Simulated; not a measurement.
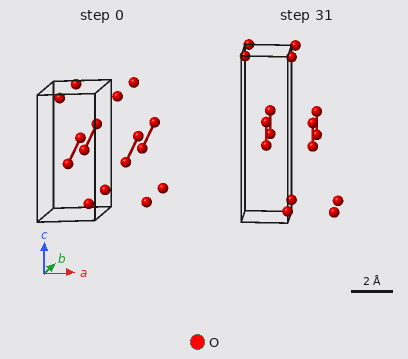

The structure of a crystal of O (built on the iodine_64 type) (coarse preliminary run) before (left) and after (right) a relaxation, at one scale.

The picture is a ball-and-stick view of the cell of the calculation, repeated 2 × 2 × 1 with one cell outlined, seen slightly off an axis.

Case: iodine type (Cmce, No. 64).

The calculation used an electronic-structure code, DFT PBEsol, scalar-relativistic, plane waves, PAW. Set-up: plane-wave cutoff 420 eV; k-point mesh 6 × 6 × 4; occupations gaussian; smearing width 0.1 eV; no spin polarisation; cell and atoms relaxed; force threshold 0.04 eV/Å; at most 70 steps.

**Describe what moved and what it gained.**

Over 23 accepted moves (31 points after the start) the energy falls by 2316 meV per atom. The largest force component goes from 4.1 to 0.017 eV/Å. Pressure: −28.36 GPa at the start and 0.04 GPa at the end. The line search rejected the trial steps at points 3, 20 of the run, counted from 0. At 6 points the geometry stayed and the basis and grid were re-selected for the new cell (energy shift of 7.6 meV per atom at most each time). The largest moves relative to the cell, 0.63 Å, are those of O atoms. The drawn cell changes as follows: a = b 2.902 → 2.324 Å (−19.9 %), c 6.527 → 8.552 Å (+31.0 %), γ 66.9° → 90.0°; the volume changes by −8.6 %. Among the contacts that change: O–O 1.804 → 1.205 Å. The space group (tolerance 0.01 Å) goes from Cmce (No. 64) to I4/mmm (No. 139).

Run time: the PBEsol cell relaxation behind this (4 atoms in its input) took 18 s of wall time on one thread (processor not recorded). The program was a development build.
